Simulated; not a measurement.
# RuSi: a changed input and its effect

System: RuSi (Fm-3m, 2 atoms in the cell).
Method of the first run: DFT PBE, scalar-relativistic, plane waves, PAW, spin-polarised.

The structure was made by a generator, so it may or may not be a known phase. Text and figures count atoms from 1; the logs count them from 0 in places.

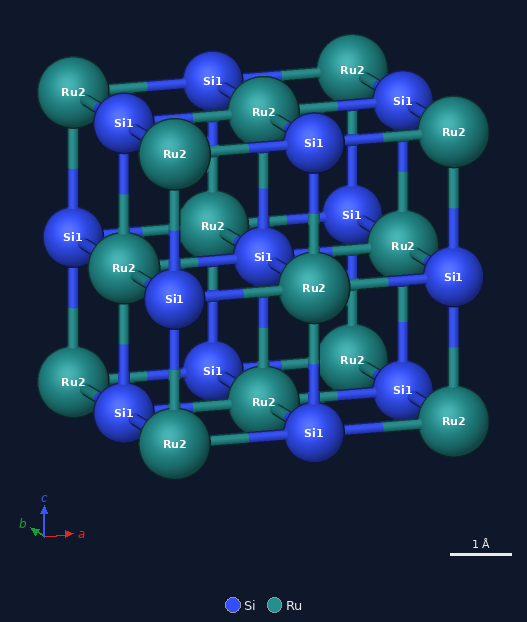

The structure as given in the input (ball-and-stick view of the cell 4 times as large as that of the calculation, set on its symmetry axes, seen slightly off an axis; atoms are numbered from 1 in the order of the input).

The input, the first run:
```yaml
crystal:
  lattice:
    - [0.0, 2.4441899557, 2.4441899557]
    - [2.4441899557, 0.0, 2.4441899557]
    - [2.4441899557, 2.4441899557, 0.0]
  atoms:
    - { symbol: Si, position: [0.5, 0.5, 0.5] }
    - { symbol: Ru, position: [0.0, 0.0, 0.0], spin: 1.0 }
basis:
  ecutwfc: 420
kpoints:
  mp_grid: { grid: [6, 6, 6] }
hamiltonian:
  xc: pbe
scf:
  occupations: { method: gaussian, width: 0.1 }
  lower_state_search: "off"
output:
  forces: true
  stress: true
  eigenvalues: true
  populations: true
magnetization:
  spin_polarized: true
```

Command:
```bash
dft run input.yaml --threads 1 --pin off --max-ram 2560MiB --backend cpu --events-out ev --progress --plain --runs-dir out
```

Hardware: 1 thread of Intel Xeon (Sapphire Rapids), 32 GiB of memory available, shared host.

Output, shortened to warnings, some set-up lines, iterations and results (the first run):
```
WARN: the starting moments were not kept: the SCF closed with an absolute magnetisation of 3.2e-6 μB, where they sum to 1 μB in size (1 site). That is at most 0.1 of that sum. Measured as dr2_m measures the in/out step, that magnetisation stands 1.3e-12 eV from none, at or under the dr2_threshold of 1.0e-7 eV: it is no larger than a step whose dr2_m would equal this threshold. The system may hold …
Basis set: ecut = 420 eV, 537 PW (Γ), exchange–correlation on 48×48×48 points (8 copies of the dense FFT grid, shifted against one another)
Symmetry: 48 space group operations
k-points: 16 of 216
Initial density: superposition of atomic densities (chi_scale 0.1, normalization cell)
[...]
SCF iter   1: F=—  HF=-6514.705781 eV  |F-HF|=—  |Δ(HF+E_count)|=         —  Δρ=6.50e-2 (↑6.50e-2 ↓1.98e-2)  dr2=2.08e0  dr2_m=2.38e-1  M=0.369 μB ∫|m|=0.423 μB  β_m=0.30  …
SCF iter   2: F=—  HF=-6514.398826 eV  |F-HF|=—  |Δ(HF+E_count)|=   3.07e-1  Δρ=3.83e-2 (↑3.83e-2 ↓1.75e-2)  dr2=3.09e-1  dr2_m=1.69e-1  M=0.230 μB ∫|m|=0.330 μB  β_m=0.30  …
SCF iter   3: F=—  HF=-6514.368554 eV  |F-HF|=—  |Δ(HF+E_count)|=   3.03e-2  Δρ=2.33e-2 (↑2.15e-2 ↓2.33e-2)  dr2=1.87e-2  dr2_m=1.26e-1  M=0.134 μB ∫|m|=0.228 μB  β_m=0.30  …
SCF iter   4: F=—  HF=-6514.391762 eV  |F-HF|=—  |Δ(HF+E_count)|=   2.32e-2  Δρ=1.96e-2 (↑1.96e-2 ↓1.49e-2)  dr2=1.55e-2  dr2_m=7.87e-2  M=0.091 μB ∫|m|=0.182 μB  β_m=0.30  …
SCF iter   5: F=—  HF=-6514.401284 eV  |F-HF|=—  |Δ(HF+E_count)|=   9.52e-3  Δρ=1.34e-2 (↑1.25e-2 ↓1.34e-2)  dr2=3.75e-4  dr2_m=4.48e-2  M=0.081 μB ∫|m|=0.154 μB  β_m=0.30  …
[... 6 lines ...]
SCF iter  12: F=—  HF=-6514.419174 eV  |F-HF|=—  |Δ(HF+E_count)|=   3.20e-5  Δρ=3.08e-5 (↑2.51e-5 ↓3.08e-5)  dr2=1.54e-8  dr2_m=2.09e-7  M=-0.000 μB ∫|m|=0.000 μB  β_m=0.85  …
SCF iter  13: F=-6514.419175 eV  HF=-6514.419175 eV  |F-HF|=2.47e-9  |Δ(HF+E_count)|=   1.18e-7  Δρ=3.16e-6 (↑3.07e-6 ↓3.16e-6)  dr2=4.09e-10  dr2_m=2.54e-9  M=-0.000 μB …
SCF iter  14: F=-6514.419175 eV  HF=-6514.419175 eV  |F-HF|=6.91e-11  |Δ(HF+E_count)|=   5.30e-9  Δρ=7.18e-7 (↑5.58e-7 ↓7.18e-7)  dr2=8.45e-11  dr2_m=9.30e-11  M=-0.000 μB …
SCF iter  15: F=-6514.419175 eV  HF=-6514.419175 eV  |F-HF|=5.46e-12  |Δ(HF+E_count)|=  1.57e-10  Δρ=1.74e-7 (↑1.74e-7 ↓1.51e-7)  dr2=4.96e-12  dr2_m=5.63e-12  M=-0.000 μB …
SCF 1 converged in 15 iterations: F = -6514.419175 eV  dr2 = 4.96e-12
SCF converged after 15 iterations
Magnetization: -0.0000 μB (10.0000 up, 10.0000 down)
Absolute magnetization: 0.0000 μB (∫|ρ↑−ρ↓|, with the PAW one-centre terms)
Spin contamination: 0.0000 ħ² per cell (⟨S²⟩ above its minimum at these occupations)
Per-site moments (μB) at R_I (Å): [(-1.224699240779414e-6, 1.0082283567262502), (-1.1127409799996699e-8, 1.0082283567262502)]
Free energy (F): -6514.419175 eV
Harris-Foulkes:  -6514.419175 eV  (|F-HF|=5.46e-12)
Internal energy: -6514.411409 eV  (E = F + TS)
E sigma→0 (E₀):  -6514.415292 eV
Entropy (-TS):   -0.007765 eV (-3.883 meV/atom)
Fermi energy:    15.922529 eV
--- Per-component energies (eV) ---
  E_band       = -128.683560
  E_kinetic    = 560.888663
  E_local      = -1818.678526  (includes V_loc(G=0)·N_el)
  E_nonlocal   = 371.887925
  E_hartree    = 635.474355
  E_xc         = -246.812631
  E_vxc        = -287.378107  (∫ρ·V_xc dr)
  E_paw        = -3974.971749  (= ΣΔE_a)
  E_vpaw       = -226.351979  (= ΣTr[D̂ρ^β])
  E_aug_tail   = -0.000167  (compensation charges beyond the density's cutoff)
  E_ewald      = -2042.199279
  E_smearing   = -0.007765  (= −TS)
  E_closure    = 0.000000  (closes the sum)
  Σ components = -6514.419175   (vs F -6514.419175, Δ=0.00e0)
--- Forces (eV/Å), atoms counted from 1 ---
  atom   1  Si     0.00000000    -0.00000000    -0.00000000
  atom   2  Ru    -0.00000000    -0.00000000     0.00000000
  max |Σ_I F_I| component: 5.26e-31 eV/Å
--- Stress (GPa, compression-positive) ---
        0.017662       0.000000       0.000000
       -0.000000       0.017662      -0.000000
        0.000000       0.000000       0.017662
  P = ⅓ Tr σ = 0.0177 GPa (0.177 kbar)
--- Löwdin populations: 2 sites ---
  site symbol       q [e]    m [muB]
     0     Si      3.8744    -0.0000
     1     Ru     16.0160    -0.0000
  spilling = 0.005480 (of n_electrons = 20.000000)
```

The input of the second run differs as follows (lines with − go, lines with + come):
```diff
-    - [0.0, 2.4441899557, 2.4441899557]
-    - [2.4441899557, 0.0, 2.4441899557]
-    - [2.4441899557, 2.4441899557, 0.0]
+    - [0.0, 2.26127189, 2.26127189]
+    - [2.26127189, 0.0, 2.26127189]
+    - [2.26127189, 2.26127189, 0.0]
-    - { symbol: Ru, position: [0.0, 0.0, 0.0], spin: 1.0 }
+    - { symbol: Ru, position: [0.0, 0.0, 0.0] }
-  populations: true
-magnetization:
-  spin_polarized: true
```

Predict how the results change.

With the same functional and potentials, the second run lies 556.8 meV per atom higher. The pressure goes from 0.02 to 72.29 GPa. The volume per atom goes from 14.60 to 11.56 Å³. The SCF takes 6 iterations against 15. The plane waves at Γ go from 537 to 459. The two runs start from different initial densities, which also moves the count.

Output, shortened to warnings, some set-up lines, iterations and results (the second run):
```
Basis set: ecut = 420 eV, 459 PW (Γ), exchange–correlation on 48×48×48 points (8 copies of the dense FFT grid, shifted against one another)
Symmetry: 48 space group operations
k-points: 16 of 216
Initial density: superposition of atomic densities (neutral atoms: chi_scale 0, normalization atom), corrected by the library's trained network
[...]
SCF iter   1: F=—  HF=-6513.312037 eV  |F-HF|=—  |Δ(HF+E_count)|=         —  Δρ=8.52e-3  dr2=6.79e-3  ethr=1.77e-3  ⟨swp⟩=5.1  Hψ=1294  notcnv=0
SCF iter   2: F=—  HF=-6513.307368 eV  |F-HF|=—  |Δ(HF+E_count)|=   4.67e-3  Δρ=4.78e-3  dr2=2.66e-3  ethr=3.39e-5  ⟨swp⟩=1.1  Hψ=363  notcnv=0
SCF iter   3: F=—  HF=-6513.305521 eV  |F-HF|=—  |Δ(HF+E_count)|=   1.85e-3  Δρ=5.12e-4  dr2=4.27e-5  ethr=1.33e-5  ⟨swp⟩=2.2  Hψ=348  notcnv=0
SCF iter   4: F=—  HF=-6513.305507 eV  |F-HF|=—  |Δ(HF+E_count)|=   1.37e-5  Δρ=1.24e-4  dr2=2.24e-6  ethr=2.13e-7  ⟨swp⟩=2.8  Hψ=372  notcnv=0
SCF iter   5: F=-6513.305506 eV  HF=-6513.305506 eV  |F-HF|=9.65e-9  |Δ(HF+E_count)|=   8.17e-7  Δρ=1.26e-5  dr2=2.50e-8  ethr=1.12e-8  ⟨swp⟩=2.1  Hψ=386  notcnv=0
SCF iter   6: F=-6513.305506 eV  HF=-6513.305506 eV  |F-HF|=6.09e-11  |Δ(HF+E_count)|=   3.23e-9  Δρ=2.44e-6  dr2=6.17e-10  ethr=1.25e-10  ⟨swp⟩=2.1  Hψ=723  notcnv=0
SCF 1 converged in 6 iterations: F = -6513.305506 eV  dr2 = 6.17e-10
SCF converged after 6 iterations
Free energy (F): -6513.305506 eV
Harris-Foulkes:  -6513.305506 eV  (|F-HF|=6.09e-11)
Internal energy: -6513.299510 eV  (E = F + TS)
E sigma→0 (E₀):  -6513.302508 eV
Entropy (-TS):   -0.005997 eV (-2.998 meV/atom)
Fermi energy:    21.286386 eV
--- Per-component energies (eV) ---
  E_band       = -38.935633
  E_kinetic    = 577.037674
  E_local      = -1590.580830  (includes V_loc(G=0)·N_el)
  E_nonlocal   = 375.759403
  E_hartree    = 561.148140
  E_xc         = -252.739229
  E_vxc        = -295.257420  (∫ρ·V_xc dr)
  E_paw        = -3976.528274  (= ΣΔE_a)
  E_vpaw       = -228.189758  (= ΣTr[D̂ρ^β])
  E_aug_tail   = -0.000199  (compensation charges beyond the density's cutoff)
  E_ewald      = -2207.396194
  E_smearing   = -0.005997  (= −TS)
  E_closure    = 0.000000  (closes the sum)
  Σ components = -6513.305506   (vs F -6513.305506, Δ=0.00e0)
--- Forces (eV/Å), atoms counted from 1 ---
  atom   1  Si    -0.00000000     0.00000000    -0.00000000
  atom   2  Ru    -0.00000000     0.00000000    -0.00000000
  max |Σ_I F_I| component: 3.19e-30 eV/Å
--- Stress (GPa, compression-positive) ---
       72.291486       0.000000      -0.000000
        0.000000      72.291486       0.000000
       -0.000000       0.000000      72.291486
  P = ⅓ Tr σ = 72.2915 GPa (722.915 kbar)
```

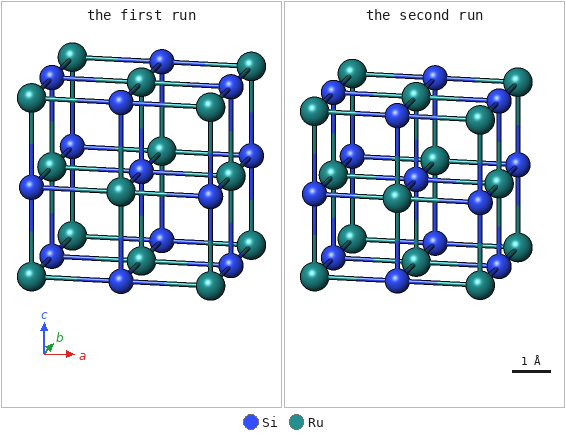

The two input geometries at one scale (ball-and-stick view of the cell 4 times as large as that of the calculation, set on its symmetry axes, seen slightly off an axis). No atom moves by more than 0.005 Å relative to the cell. Cell: a = b = c 4.888 → 4.523 Å (−7.5 %). Volume −20.8 %. Among the contacts that change: Ru–Si 2.444 → 2.261 Å.

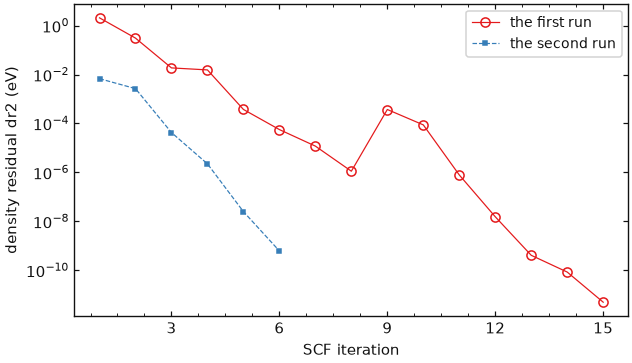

Convergence of the two runs: density residual dr2 against the SCF iteration. The first run takes 15 iterations in all, and the second run takes 6.

The two runs side by side:

```tsv
quantity	the first run	the second run
outcome	converged	converged
free energy per atom (eV)	−3257.2096	−3256.6528
energy per atom, smearing taken to zero (eV)	−3257.2076	−3256.6513
gap on the mesh (eV)	0.00	0.00
net moment of the cell (μB)	0.00	–
absolute moment of the cell (μB)	0.00	–
pressure (GPa)	0.02	72.29
volume per atom (Å³)	14.60	11.56
largest force (eV/Å)	0.000	0.000
SCF iterations	15	6
irreducible k-points	16	16
plane waves at Γ	537	459
```

For the first run: Warnings: starting moments were lost or changed. For the second run: The cell is under a pressure of 72 GPa at this level, so it is not at its volume of zero pressure.

Cost: of two timed runs behind this (PBE single point; inputs of 2 atoms), the shorter needed 0.47 s of wall time and the longer 1.3 s, on one thread of Intel Xeon Platinum 8488C (Sapphire Rapids). The machines were shared, and the program was a development build.
